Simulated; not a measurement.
## La: single-point calculation

System: La (C2/c, 2 atoms in the cell).
Method: DFT, PBEsol, plane waves (420 eV) with PAW, scalar-relativistic, no spin polarisation.

It belongs to a series of runs on one base structure; here: volume × 1.0. Figures and captions count atoms from 1; the log counts them from 0 in places.

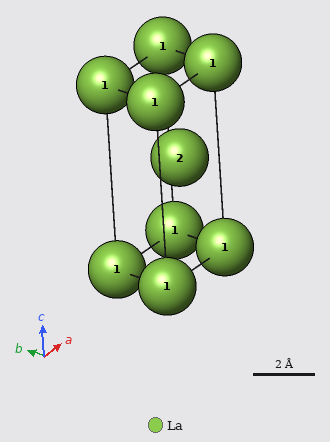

Figure 1. The structure as given in the input (spheres-only view of the reduced cell, seen slightly off an axis; atoms are numbered from 1 in the order of the input).

## Input
```yaml
crystal:
  lattice:
    - [-4.1452706031, 4.1569350328, 1.7880323074]
    - [4.1569350328, -4.1452706031, 1.7880323074]
    - [2.2525821235, 2.2525821235, -1.7666688829]
  atoms:
    - { symbol: La, position: [0.9980549244, 0.0019450756, 1.0] }
    - { symbol: La, position: [0.7519450756, 0.2480549244, 0.5] }
hamiltonian:
  xc: pbesol
  pseudopotentials:
    kind: paw
    paw:
      La: "pseudopotentials/La.paw"
basis:
  ecutwfc: 420
  fft_grid_basis: typed
kpoints:
  mp_grid: { grid: [12, 12, 11], shift: [0, 0, 0] }
magnetization:
  spin_polarized: false
scf:
  occupations: { method: fermi_dirac, width: 0.1 }
  lower_state_search: "off"
output:
  stress: true
  write_density: true
  write_potential: true
  elf: true
  volumetric_format: npy
```

Launched with:
```bash
dft run input.yaml --threads 2 --pin off --max-ram 5120MiB --backend cpu --events-out ev --progress --plain --runs-dir out
```

## Output
```
Warning: [file] the record states the generating functional pbe (its physics header spells it `PBE`), which answers neither for hamiltonian.xc's functional nor for the pbesol family's — results may be inconsistent (PPs are generated against a specific XC)
Engine: dft, aarch64-unknown-linux-gnu
Pseudopotentials: kind: paw
Pseudopotential: La, paw, valence charge 11, recommended cutoff 420 eV (normal), [file]
Functional definition: PBEsol
  exchange = pbesol_x
  correlation = pbesol_c
Crystal: 2 atoms, lattice volume = 67.048 Å³
Basis set: ecut = 420 eV, 1311 PW (Γ)
Bands: 15, of which v1, the nominal top of the filled ones, is band 11 counted from 1 (10 counted from 0)
Symmetry: 4 space group operations
Space group: C2/c (ITA 15), of the structure as read, at distance tolerance 4.1e-5 Å
k-points: 433 of 1584
Non-local potential: La, projectors of the file, l = 0: 3, l = 1: 2, l = 2: 2, l = 3: 3
PAW form: soft (Blöchl's): semilocal exchange-correlation on the pseudo side does not see the compensation charge
PAW frozen core: La, regenerated for the run's functional, and the local potential with it (the file was generated under x = pbe(κ = 0.804, μ = 0.2195149727645171), c = pbe(β = 0.06672455060314922))
PAW one-centre angular grid: La, 590 points (default); XC on 64 Gauss nodes
Initial density: superposition of atomic densities (neutral atoms: chi_scale 0, normalization atom), corrected by the library's trained network
Initial wavefunctions: pseudopotential atomic-orbital guess
Functional: x = pbesol(κ = 0.804, μ = 0.12345679012345678), c = pbesol(β = 0.046)
SCF iter   1: F=—  HF=-12322.504839 eV  |F-HF|=—  |Δ(HF+E_count)|=         —  Δρ=3.29e-3  dr2=5.66e-3  ethr=1.77e-3  ⟨swp⟩=5.3  Hψ=33647  notcnv=0
preconditioner: auto → Kerker (q_TF=auto, 2.266 Å⁻¹)  [metal: Δε(μ)=0.005 eV  Ē_g=12.165 eV  σ=0.100 eV  W_gap=0.01  n_scr=18 (ndim 8)  ℏωp=19.2 eV  f_vac=0.000  D(μ)=3.46/eV (n_scr^D=30)]
SCF iter   2: F=—  HF=-12322.503053 eV  |F-HF|=—  |Δ(HF+E_count)|=   1.79e-3  Δρ=1.99e-3  dr2=2.24e-3  ethr=2.57e-5  ⟨swp⟩=2.1  Hψ=13671  notcnv=0
SCF iter   3: F=—  HF=-12322.503008 eV  |F-HF|=—  |Δ(HF+E_count)|=   4.51e-5  Δρ=3.14e-4  dr2=7.54e-5  ethr=1.02e-5  ⟨swp⟩=2.7  Hψ=11626  notcnv=0
SCF iter   4: F=—  HF=-12322.502995 eV  |F-HF|=—  |Δ(HF+E_count)|=   1.31e-5  Δρ=6.82e-5  dr2=2.51e-6  ethr=3.43e-7  ⟨swp⟩=2.5  Hψ=10569  notcnv=0
SCF iter   5: F=—  HF=-12322.502995 eV  |F-HF|=—  |Δ(HF+E_count)|=   2.25e-7  Δρ=2.53e-5  dr2=2.64e-7  ethr=1.14e-8  ⟨swp⟩=2.3  Hψ=10043  notcnv=0
SCF iter   6: F=-12322.502995 eV  HF=-12322.502995 eV  |F-HF|=6.98e-10  |Δ(HF+E_count)|=   3.20e-8  Δρ=2.26e-6  dr2=2.62e-9  ethr=4.55e-10  ⟨swp⟩=11.9  Hψ=52998  notcnv=0
SCF 1 converged in 6 iterations: F = -12322.502995 eV  dr2 = 2.62e-9
  greatest PAW one-centre occupation: 0.973 electrons in one spin orbital (limit 2), on the La atom at site 1 (counted from 0), in its partial waves of l = 0
SCF converged after 6 iterations
Free energy (F): -12322.502995 eV
Harris-Foulkes:  -12322.502995 eV  (|F-HF|=6.98e-10)
Internal energy: -12322.389728 eV  (E = F + TS)
E sigma→0 (E₀):  -12322.446362 eV
Entropy (-TS):   -0.113267 eV (-56.634 meV/atom)
Fermi energy:    12.194869 eV
--- Per-component energies (eV) ---
  E_band       = -61.423862
  E_kinetic    = 389.625503
  E_local      = -605.711201  (includes V_loc(G=0)·N_el)
  E_nonlocal   = 192.676710
  E_hartree    = 193.387309
  E_xc         = -278.048697
  E_vxc        = -296.351905  (∫ρ·V_xc dr)
  E_paw        = -10656.452020  (= ΣΔE_a)
  E_vpaw       = -128.436791  (= ΣTr[D̂ρ^β])
  E_aug_tail   = -0.000000  (compensation charges beyond the density's cutoff)
  E_ewald      = -1558.206351
  E_core_change = 0.339019  (= ΣΔE_core)
  E_smearing   = -0.113267  (= −TS)
  E_closure    = 0.000000  (closes the sum)
  Σ components = -12322.502995   (vs F -12322.502995, Δ=0.00e0)
--- Stress (GPa, compression-positive) ---
        0.117031       0.143796      -0.096774
        0.143796       0.117031      -0.096774
       -0.096774      -0.096774      -0.079630
  P = ⅓ Tr σ = 0.0515 GPa (0.515 kbar)
--- Band table (eV; the first three rows and the last of 433) ---
  k-point 0: bands = ["-20.5307", "-20.1884", "-5.2073", "-3.5722", "-3.2815", "-3.2773", "-3.1871", "-3.1207", "9.1314", "10.4181", "13.0154", "13.3902", "13.4847", "13.5692", "13.6570"]
  k-point 1: bands = ["-20.5110", "-20.1816", "-5.1605", "-3.6846", "-3.3358", "-3.3346", "-3.2813", "-3.1177", "9.3802", "10.6936", "12.8751", "12.9191", "13.3884", "13.5780", "13.6815"]
  k-point 2: bands = ["-20.4562", "-20.1649", "-5.0253", "-3.9702", "-3.6596", "-3.4604", "-3.3460", "-3.1425", "10.0242", "11.3891", "12.3567", "12.5104", "13.0480", "13.5268", "13.7492"]
  k-point 432: bands = ["-20.1949", "-20.1885", "-5.0675", "-5.0675", "-3.6120", "-3.5839", "-3.5563", "-3.5481", "10.2486", "10.2739", "11.7259", "11.7396", "13.6206", "13.6286", "14.1589"]
```

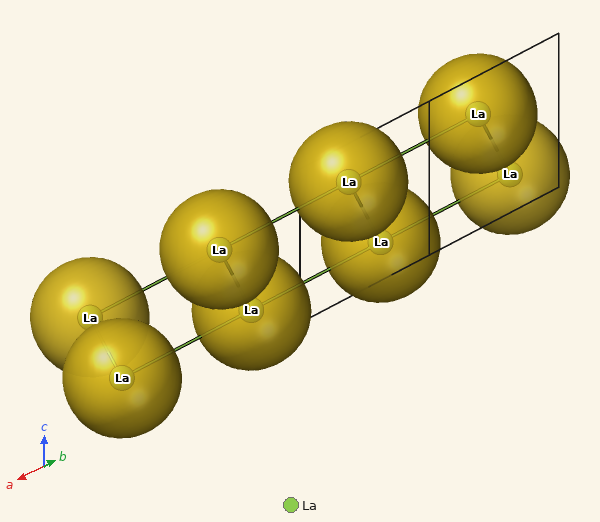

Figure 2. Isosurface of the valence pseudo-density at 0.2 e/Å³ (yellow), seen along [110]. Sticks mark near contacts. The outline is the cell set on symmetry axes. At this value the density breaks into separate islands; it holds about 75 % of the electrons treated as valence (semicore included). It is pinched off along the La–La (3.42 Å), La–La (3.50 Å), La–La (3.58 Å) and La–La (3.64 Å) contacts. On the grid the lowest density along these lines, outside the cores, is 0.13 e/Å³ (La–La, 3.42 Å), 0.12 e/Å³ (La–La, 3.50 Å), 0.11 e/Å³ (La–La, 3.58 Å) and 0.11 e/Å³ (La–La, 3.64 Å). The fields are those of the smooth PAW valence density.

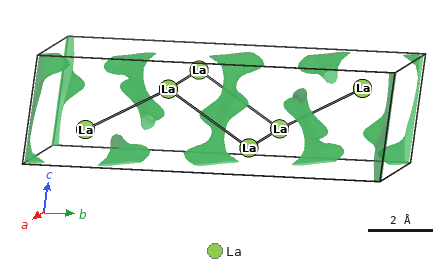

Figure 3. Isosurface of the electron localisation function at 0.4 (green), seen slightly off an axis. Only the valence region is drawn (cores and ρ < 0.01 e/Å³ removed). Sticks mark near contacts. The outline is the cell set on symmetry axes. Profiles from the grid: La–La (3.42 Å): the ELF is about 0.10 at the midpoint (no shared electron pair). La–La (3.50 Å): the ELF is about 0.10 at the midpoint (no localised pair between them).

## Key numbers

```json
{"quantity": "outcome", "value": "converged"}
{"quantity": "space group (tolerance 0.01 Å)", "value": "C2/c (15)"}
{"quantity": "electrons treated", "value": "22"}
{"quantity": "free energy", "value": "−12322.5030 eV"}
{"quantity": "Fermi energy", "value": "12.195 eV"}
{"quantity": "pressure", "value": "0.05 GPa"}
{"quantity": "hardware", "value": "2 threads of Arm Neoverse V2, 24 GiB of memory available, shared host"}
{"quantity": "wall time", "value": "15 s (CPU time 29 s)"}
{"quantity": "peak memory", "value": "0.64 GiB"}
```

The program warns: the PAW datasets were made with another functional.
